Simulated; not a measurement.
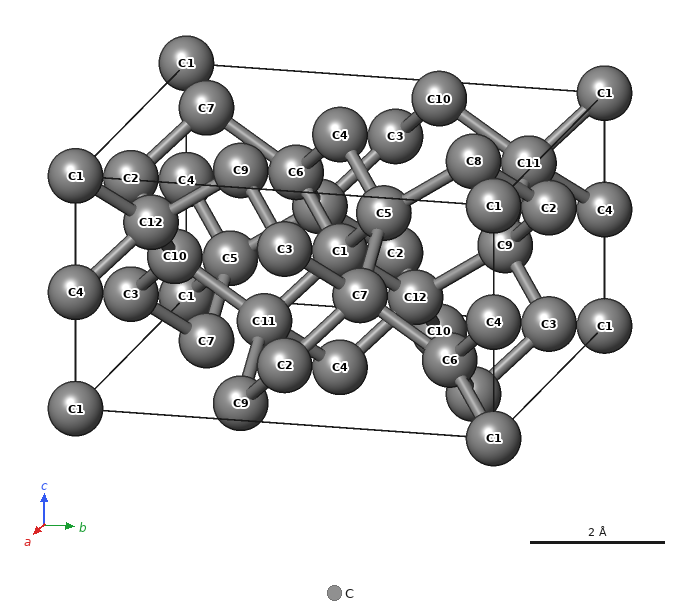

**Figure 1.** The structure as given in the input (ball-and-stick view of the cell 2 times as large as that of the calculation, set on its symmetry axes, seen slightly off an axis; atoms are numbered from 1 in the order of the input). Near neighbours in the crystal (not all of them lie inside the picture): C has 4 C at 1.59 to 1.66 Å.

Geometry relaxation, with input and output: C

C (I4₁/acd, 12 atoms in the cell), computed with DFT PBE, scalar-relativistic, plane waves, PAW, no spin polarisation.

The structure was made by a generator, so it may or may not be a known phase. Figures and captions count atoms from 1; the log counts them from 0 in places.

## What the program printed
```
Engine: dft, aarch64-unknown-linux-gnu
Pseudopotentials: kind: paw
Pseudopotential: C, paw, valence charge 4, recommended cutoff 420 eV (normal), C.paw
Functional definition: PBE
  parameter kappa = 0.804
  parameter beta = 0.06672455060314922
  exchange = pbe_x(kappa = kappa, mu = beta*pi^2/3)
  correlation = pbe_c(beta = beta)
Crystal: 12 atoms, lattice volume = 75.787 Å³
Basis set: ecut = 420 eV, 1471 PW (Γ), exchange–correlation on 72×72×72 points (8 copies of the dense FFT grid, shifted against one another)
Bands: 36, of which v1, the nominal top of the filled ones, is band 24 counted from 1 (23 counted from 0)
Symmetry: 16 space group operations
Space group: I41/acd (ITA 142), of the structure as read, at distance tolerance 4.2e-5 Å
k-points: 163 of 1728
Non-local potential: C, projectors of the file, l = 0: 2, l = 1: 2, l = 2: 1
PAW form: soft (Blöchl's): semilocal exchange-correlation on the pseudo side does not see the compensation charge
PAW one-centre angular grid: C, 110 points (default); XC on 64 Gauss nodes
Initial density: superposition of atomic densities (neutral atoms: chi_scale 0, normalization atom), corrected by the library's trained network
Initial wavefunctions: pseudopotential atomic-orbital guess
Functional: x = pbe(κ = 0.804, μ = 0.2195149727645171), c = pbe(β = 0.06672455060314922)
SCF iter   1: F=—  HF=-2986.251698 eV  |F-HF|=—  |Δ(HF+E_count)|=         —  Δρ=1.89e-2  dr2=2.20e-1  ethr=1.77e-3  ⟨swp⟩=6.2  Hψ=25461  notcnv=0  defer=210
preconditioner: auto → none  [insulator: Δε(μ)=0.600 eV  Ē_g=14.044 eV  σ=0.020 eV  W_gap=1.00  n_scr=16 (ndim 8)  ℏωp=29.6 eV  f_vac=0.000  D(μ)=0.00/eV (n_scr^D=0)  ε∞_Penn≈5.4]
SCF iter   2: F=—  HF=-2986.207383 eV  |F-HF|=—  |Δ(HF+E_count)|=   4.43e-2  Δρ=7.27e-3  dr2=1.70e-2  ethr=4.59e-4  ⟨swp⟩=2.8  Hψ=10159  notcnv=0  defer=956
SCF iter   3: F=—  HF=-2986.207240 eV  |F-HF|=—  |Δ(HF+E_count)|=   1.43e-4  Δρ=1.75e-3  dr2=6.93e-4  ethr=3.54e-5  ⟨swp⟩=2.8  Hψ=9547  notcnv=0  defer=956
SCF iter   4: F=—  HF=-2986.207496 eV  |F-HF|=—  |Δ(HF+E_count)|=   2.56e-4  Δρ=1.09e-4  dr2=3.06e-6  ethr=1.44e-6  ⟨swp⟩=2.2  Hψ=8574  notcnv=0  defer=956
SCF iter   5: F=—  HF=-2986.207481 eV  |F-HF|=—  |Δ(HF+E_count)|=   1.45e-5  Δρ=1.30e-5  dr2=8.24e-8  ethr=6.37e-9  ⟨swp⟩=2.3  Hψ=8344  notcnv=0  defer=956
SCF iter   6: F=-2986.207481 eV  HF=-2986.207481 eV  |F-HF|=2.72e-9  |Δ(HF+E_count)|=   1.73e-8  Δρ=2.54e-6  dr2=1.89e-9  ethr=1.72e-10  ⟨swp⟩=13.1  Hψ=39525  notcnv=0
SCF 1 converged in 6 iterations: F = -2986.207481 eV  dr2 = 1.89e-9
  greatest PAW one-centre occupation: 0.663 electrons in one spin orbital (limit 2), on the C atom at site 3 (counted from 0), in its partial waves of l = 0
relax step   1: F+E_penalty+E_count = -2986.20748135 eV  Δ(F+E_penalty+E_count) = +0.000e0 eV  max|allowed force component| = 3.091e-3 eV/Å  Δτ_max = 0.0000 Å  P = +0.034 GPa  Ω = 75.787 Å³  (6 SCF iters, dr2 threshold 1.00e-7 eV, accepted)
Initial density: handed on by an earlier stage of this run
Initial wavefunctions: pseudopotential atomic-orbital guess (no wavefunctions were taken with the density)
iter 1 solved again at ethr=2.85e-8 eV; its pass at ethr=3.10e-3 eV (dr2=1.37e-5 eV) is discarded
SCF iter   1: F=—  HF=-2986.207499 eV  |F-HF|=—  |Δ(HF+E_count)|=         —  Δρ=2.56e-6  dr2=1.94e-9  ethr=2.85e-8  ⟨swp⟩=3.8  Hψ=44225  notcnv=0
preconditioner: auto → none  [insulator: Δε(μ)=0.485 eV  Ē_g=14.048 eV  σ=0.020 eV  W_gap=1.00  n_scr=16 (ndim 8)  ℏωp=29.6 eV  f_vac=0.000  D(μ)=0.00/eV (n_scr^D=0)  ε∞_Penn≈5.4]
SCF iter   2: F=—  HF=-2986.207481 eV  |F-HF|=—  |Δ(HF+E_count)|=   1.76e-5  Δρ=1.30e-6  dr2=4.74e-10  ethr=4.04e-12  ⟨swp⟩=3.0  Hψ=11820  notcnv=0
iter 3 did not close the SCF: its close was put off for the readings that it lacked (scf_convergence_deferred on its scf_iter line)
SCF iter   3: F=-2986.207481 eV  HF=-2986.207481 eV  |F-HF|=1.82e-12  |Δ(HF+E_count)|=  9.40e-10  Δρ=1.86e-7  dr2=1.82e-11  ethr=1.00e-12  ⟨swp⟩=2.0  Hψ=9779  notcnv=0
iter 4 did not close the SCF: its close was put off for the readings that it lacked (scf_convergence_deferred on its scf_iter line)
SCF iter   4: F=-2986.207481 eV  HF=-2986.207481 eV  |F-HF|=1.82e-12  |Δ(HF+E_count)|=  5.46e-12  Δρ=5.89e-8  dr2=1.14e-12  ethr=1.00e-12  ⟨swp⟩=1.0  Hψ=5868  notcnv=0
iter 5 did not close the SCF: its close was put off for the readings that it lacked (scf_convergence_deferred on its scf_iter line)
SCF iter   5: F=-2986.207481 eV  HF=-2986.207481 eV  |F-HF|=9.09e-13  |Δ(HF+E_count)|=  1.36e-12  Δρ=1.33e-8  dr2=6.47e-14  ethr=1.00e-12  ⟨swp⟩=1.0  Hψ=5868  notcnv=0
iter 6 did not close the SCF: its close was put off for the readings that it lacked (scf_convergence_deferred on its scf_iter line)
SCF iter   6: F=-2986.207481 eV  HF=-2986.207481 eV  |F-HF|=9.09e-13  |Δ(HF+E_count)|=  4.55e-13  Δρ=2.65e-9  dr2=7.09e-15  ethr=1.00e-12  ⟨swp⟩=1.0  Hψ=5868  notcnv=0
SCF iter   7: F=-2986.207481 eV  HF=-2986.207481 eV  |F-HF|=0.00e0  |Δ(HF+E_count)|=    0.00e0  Δρ=7.43e-10  dr2=1.63e-16  ethr=1.00e-12  ⟨swp⟩=2.0  Hψ=16217  notcnv=0
SCF 2 converged in 7 iterations: F = -2986.207481 eV  dr2 = 1.63e-16
  greatest PAW one-centre occupation: 0.663 electrons in one spin orbital (limit 2), on the C atom at site 1 (counted from 0), in its partial waves of l = 0
relax step   2: F+E_penalty+E_count = -2986.20748135 eV  Δ(F+E_penalty+E_count) = -3.765e-10 eV  max|allowed force component| = 3.092e-3 eV/Å  Δτ_max = 0.0000 Å  P = +0.034 GPa  Ω = 75.787 Å³  stress off target by 4.79e-2 GPa  SCF on the basis re-selected at this cell (its energy is not comparable with the rows above)  (7 SCF iters)
```

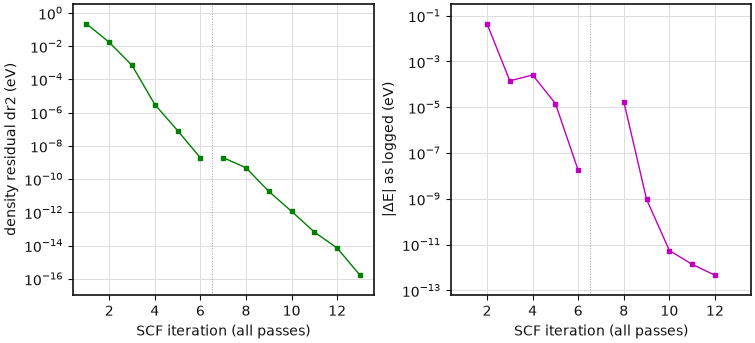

**Figure 2.** Convergence of the self-consistent field: density residual dr2 and size of the energy change against the SCF iteration. The dotted lines part the SCF passes of the relaxation: geometry steps, rejected trials and re-solves on a re-selected basis. The passes take 6 and 7 iterations.

```
basis re-selected at this cell: Δ(F+E_penalty+E_count) = -3.765e-10 eV, ΔP = +0.000 GPa vs the last step (what re-selecting the basis moved, of the pressure what is left beyond the Pulay correction that the steps carried, after the strain that the cell walked since its last selection, with what the two solves' SCF thresholds leave and, on support functions, any second-order correction that the steps lacked; it is no measure of the basis error at this ecutwfc). This SCF's stress stands 4.79e-2 GPa from its target on what of the cell is left free (relax.cell.stress_tol is 5.00e-2 GPa) and its largest allowed force component is 3.09e-3 eV/Å (relax.f_tol is 1.00e-2 eV/Å): within both
SCF converged after 7 iterations
Free energy (F): -2986.207481 eV
Harris-Foulkes:  -2986.207481 eV  (|F-HF|=0.00e0)
Internal energy: -2986.207481 eV  (E = F + TS)
E sigma→0 (E₀):  -2986.207481 eV
Fermi energy:    12.993443 eV
--- Per-component energies (eV) ---
  E_band       = 156.229264
  E_kinetic    = 1073.694907
  E_local      = -838.650923  (includes V_loc(G=0)·N_el)
  E_nonlocal   = 319.700609
  E_hartree    = 193.600514
  E_xc         = -574.286149
  E_vxc        = -712.230302  (∫ρ·V_xc dr)
  E_paw        = -1185.543402  (= ΣΔE_a)
  E_vpaw       = -73.486149  (= ΣTr[D̂ρ^β])
  E_aug_tail   = 0.000092  (compensation charges beyond the density's cutoff)
  E_ewald      = -1974.723131
  E_smearing   = -0.000000  (= −TS)
  E_closure    = -0.000000  (closes the sum)
  Σ components = -2986.207481   (vs F -2986.207481, Δ=0.00e0)
--- Forces (eV/Å), atoms counted from 1 ---
  atom   1  C     -0.00000000     0.00000000     0.00000000
  atom   2  C      0.00000000    -0.00000000    -0.00000000
  atom   3  C     -0.00000000    -0.00000000    -0.00000000
  atom   4  C     -0.00000000    -0.00000000     0.00000000
  atom   5  C     -0.00309164    -0.00309164     0.00000000
  atom   6  C      0.00309164     0.00309164    -0.00000000
  atom   7  C      0.00309164    -0.00309164     0.00000000
  atom   8  C     -0.00309164     0.00309164     0.00000000
  atom   9  C      0.00309164     0.00309164    -0.00000000
  atom  10  C     -0.00309164    -0.00309164     0.00000000
  atom  11  C     -0.00309164     0.00309164    -0.00000000
  atom  12  C      0.00309164    -0.00309164    -0.00000000
  max |Σ_I F_I| component: 4.51e-17 eV/Å
--- Stress (GPa, compression-positive) ---
        0.047862       0.000000       0.000000
        0.000000       0.047862      -0.000000
        0.000000       0.000000       0.007630
  P = ⅓ Tr σ = 0.0345 GPa (0.345 kbar)
--- Band table (eV; the first three rows and the last of 163) ---
  k-point 0: bands = ["-9.5090", "-6.8539", "-2.8665", "-2.6314", "-2.6314", "-0.9901", "0.3542", "0.3542", "0.4108", "0.4679", "1.6845", "2.1730", "4.4658", "4.4658", "4.7585", "4.7585", "5.0083", "10.3388", "10.3388", "10.7924", "10.7924", "11.4176", "12.6911", "12.7519", "13.6489", "13.6489", "15.3890", "15.3988", "15.3988", "15.8073", "18.2188", "18.2188", "18.8704", "19.8686", "20.1798", "20.1915"]
  k-point 1: bands = ["-9.4762", "-6.9153", "-3.1227", "-2.5985", "-2.3138", "-1.0279", "-0.2224", "0.2499", "0.4935", "1.1025", "1.6652", "2.1695", "4.3833", "4.4600", "4.7779", "4.8341", "5.2799", "10.2144", "10.2407", "10.6490", "10.7238", "11.2251", "12.5941", "12.6014", "13.6270", "13.9893", "15.0931", "15.2773", "15.6107", "15.9698", "18.2203", "18.3936", "18.9371", "19.8887", "19.9867", "20.4523"]
  k-point 2: bands = ["-9.3785", "-7.0933", "-3.3487", "-2.5003", "-1.9243", "-1.2088", "-0.6957", "-0.0188", "0.7543", "1.6177", "1.8165", "2.1138", "4.4250", "4.4304", "4.8267", "5.0468", "5.7981", "9.8805", "9.9155", "10.2581", "10.5062", "10.7926", "12.3986", "12.4784", "13.5675", "14.5521", "14.6085", "15.1948", "15.9688", "16.1007", "18.3092", "18.8548", "18.9642", "19.6316", "19.8420", "20.1504"]
  k-point 162: bands = ["-8.0297", "-8.0297", "-4.8827", "-4.8827", "-1.6946", "-1.6946", "1.6041", "1.6041", "1.9919", "1.9919", "4.0481", "4.0481", "4.0749", "4.0749", "5.8847", "5.8847", "6.6854", "6.6854", "6.8328", "6.8328", "10.0922", "10.0922", "11.3405", "11.3405", "13.6140", "13.6140", "14.3085", "14.3085", "17.7728", "17.7728", "18.1617", "18.1617", "18.7863", "18.7863", "20.2532", "20.2532"]
--- Relaxed structure (1 steps of the walk, 1 accepted, 1 SCFs on fresh bases) ---
  F+E_penalty+E_count = -2986.20748135 eV   max|allowed force component| = 3.092e-3 eV/Å   (the final SCF, on the basis selected at the relaxed cell)
  cell:  # Å, volume = 75.7869 Å³
    - [-3.2366802674, 3.2366802674, 1.808566754]
    - [3.2366802674, -3.2366802674, 1.808566754]
    - [3.2366802674, 3.2366802674, -1.808566754]
  atoms:
    - { symbol: C, position: [0.0, 0.0, 0.0] }
    - { symbol: C, position: [0.7499999999999999, 0.25, 0.5] }
    - { symbol: C, position: [0.25, 0.7499999999999999, 0.5] }
    - { symbol: C, position: [0.49999999999999994, 0.49999999999999994, 0.0] }
    - { symbol: C, position: [0.392773561525, 0.392773561525, 0.28554712304999996] }
    - { symbol: C, position: [0.1072264384750001, 0.1072264384750001, 0.71445287695] }
    - { symbol: C, position: [0.14277356152499998, 0.3572264384750001, 0.5] }
    - { symbol: C, position: [0.857226438475, 0.6427735615249999, 0.5] }
    - { symbol: C, position: [0.357226438475, 0.8572264384749999, 0.21445287695000007] }
    - { symbol: C, position: [0.642773561525, 0.14277356152499998, 0.78554712305] }
    - { symbol: C, position: [0.6072264384749999, 0.8927735615249999, 0.0] }
    - { symbol: C, position: [0.8927735615249999, 0.6072264384749999, 0.0] }
```

## Trajectory as extended XYZ (Å, eV, eV/Å), 2 frames, from step=1 to step=2
```
12
Lattice="-3.2367 3.2367 1.8086 3.2367 -3.2367 1.8086 3.2367 3.2367 -1.8086" Properties=species:S:1:pos:R:3:forces:R:3 step=1 energy=-2986.20748 pressure_GPa=0.03
C     0.0000    0.0000    0.0000    0.0000   0.0000   0.0000
C     0.0000    3.2367    0.9043    0.0000   0.0000   0.0000
C     3.2367    0.0000    0.9043    0.0000   0.0000   0.0000
C     0.0000    0.0000    1.8086    0.0000   0.0000   0.0000
C     0.9242    0.9242    0.9043   -0.0031  -0.0031   0.0000
C     2.3125    2.3125   -0.9043    0.0031   0.0031   0.0000
C     2.3125    0.9242    0.0000    0.0031  -0.0031   0.0000
C     0.9242    2.3125    1.8086   -0.0031   0.0031   0.0000
C     2.3125   -0.9242    1.8086    0.0031   0.0031   0.0000
C     0.9242    4.1609    0.0000   -0.0031  -0.0031   0.0000
C     0.9242   -0.9242    2.7128   -0.0031   0.0031   0.0000
C    -0.9242    0.9242    2.7128    0.0031  -0.0031   0.0000
12
Lattice="-3.2367 3.2367 1.8086 3.2367 -3.2367 1.8086 3.2367 3.2367 -1.8086" Properties=species:S:1:pos:R:3:forces:R:3 step=2 energy=-2986.20748 pressure_GPa=0.03
C     0.0000    0.0000    0.0000    0.0000   0.0000   0.0000
C     0.0000    3.2367    0.9043    0.0000   0.0000   0.0000
C     3.2367    0.0000    0.9043    0.0000   0.0000   0.0000
C     0.0000    0.0000    1.8086    0.0000   0.0000   0.0000
C     0.9242    0.9242    0.9043   -0.0031  -0.0031   0.0000
C     2.3125    2.3125   -0.9043    0.0031   0.0031   0.0000
C     2.3125    0.9242    0.0000    0.0031  -0.0031   0.0000
C     0.9242    2.3125    1.8086   -0.0031   0.0031   0.0000
C     2.3125   -0.9242    1.8086    0.0031   0.0031   0.0000
C     0.9242    4.1609    0.0000   -0.0031  -0.0031   0.0000
C     0.9242   -0.9242    2.7128   -0.0031   0.0031   0.0000
C    -0.9242    0.9242    2.7128    0.0031  -0.0031   0.0000
```

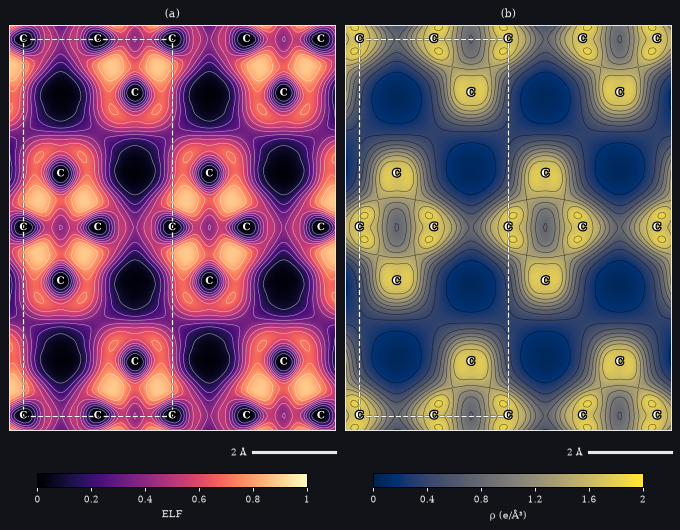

**Figure 3.** (a) electron localisation function; (b) valence electron density on the (110) plane of the conventional cell. The plane passes through C nuclei. C–C (1.59 Å): the density is about 1.4 e/Å³ at the midpoint; the ELF peaks at about 0.90 between the atoms, which marks a covalent bond. Away from the nuclei the density in this plane falls to 0.07 e/Å³ at its lowest. In a PAW calculation such maps are meaningful between the atoms, not at the nuclei.

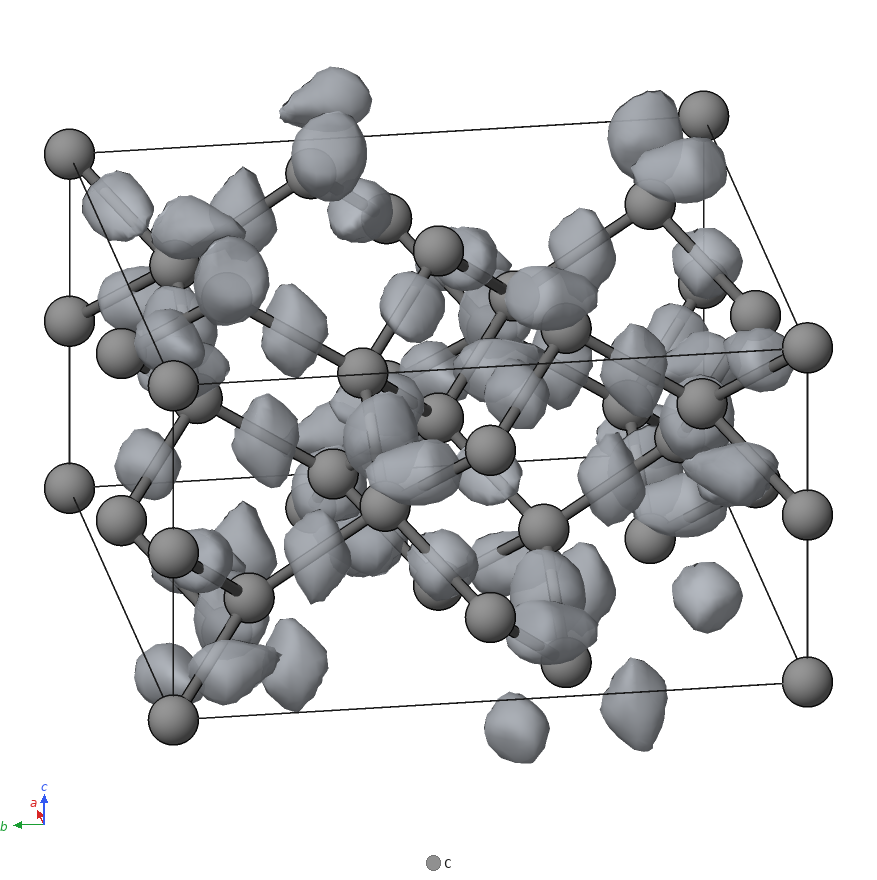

**Figure 4.** Isosurface of the ELF at 0.8 (grey), seen at an oblique angle. Core shells and regions of very low density are left out. Sticks mark near contacts. The outline is the cell set on symmetry axes. Along the contacts the grid gives the following. C–C (1.59 Å): the ELF peaks at about 0.90 between the atoms (a covalent bond). C–C (1.66 Å): the ELF peaks at about 0.90 between the atoms (a shared electron pair).

The run was set up as follows.

## Input file
```yaml
crystal:
  lattice:
    - [-3.2366802674, 3.2366802674, 1.808566754]
    - [3.2366802674, -3.2366802674, 1.808566754]
    - [3.2366802674, 3.2366802674, -1.808566754]
  atoms:
    - { symbol: C, position: [0.0, 0.0, 0.0] }
    - { symbol: C, position: [0.75, 0.25, 0.5] }
    - { symbol: C, position: [0.25, 0.75, 0.5] }
    - { symbol: C, position: [0.5, 0.5, 0.0] }
    - { symbol: C, position: [0.3927735615, 0.3927735615, 0.2855471231] }
    - { symbol: C, position: [0.1072264385, 0.1072264385, 0.7144528769] }
    - { symbol: C, position: [0.1427735615, 0.3572264385, 0.5] }
    - { symbol: C, position: [0.8572264385, 0.6427735615, 0.5] }
    - { symbol: C, position: [0.3572264385, 0.8572264385, 0.2144528769] }
    - { symbol: C, position: [0.6427735615, 0.1427735615, 0.7855471231] }
    - { symbol: C, position: [0.6072264385, 0.8927735615, 0.0] }
    - { symbol: C, position: [0.8927735615, 0.6072264385, 0.0] }
basis:
  ecutwfc: 420
kpoints:
  mp_grid: { grid: [12, 12, 12] }
hamiltonian:
  xc: pbe
scf:
  occupations: { method: gaussian, width: 0.02 }
output:
  forces: true
  stress: true
  eigenvalues: true
  write_density: true
  write_potential: true
  elf: true
  volumetric_format: npy
relax:
  adjacent_minimum: "off"
  f_tol: 0.01
  max_steps: 80
  cell: { stress_tol: 0.05 }
```

Launched with:
```bash
dft run input.yaml --threads 1 --pin off --max-ram 2560MiB --backend cpu --events-out ev --progress --plain --runs-dir out
```

## Summary

```tsv
quantity	value
outcome	converged
space group (tolerance 0.01 Å)	I4₁/acd (142)
electrons treated	48
free energy	−2986.2075 eV
Fermi energy	12.993 eV
gap on the k-point mesh	0.48 eV
pressure	0.03 GPa
final volume	75.79 Å³
largest force (length of the vector) at the end	0.004 eV/Å
final cell	a = 4.922 Å, b = 4.922 Å, c = 4.922 Å, α = 97.76°, β = 97.76°, γ = 136.88°
hardware	1 thread of Arm Neoverse V2, 24 GiB of memory available, shared host
wall time	48 s
peak memory	0.58 GiB
```
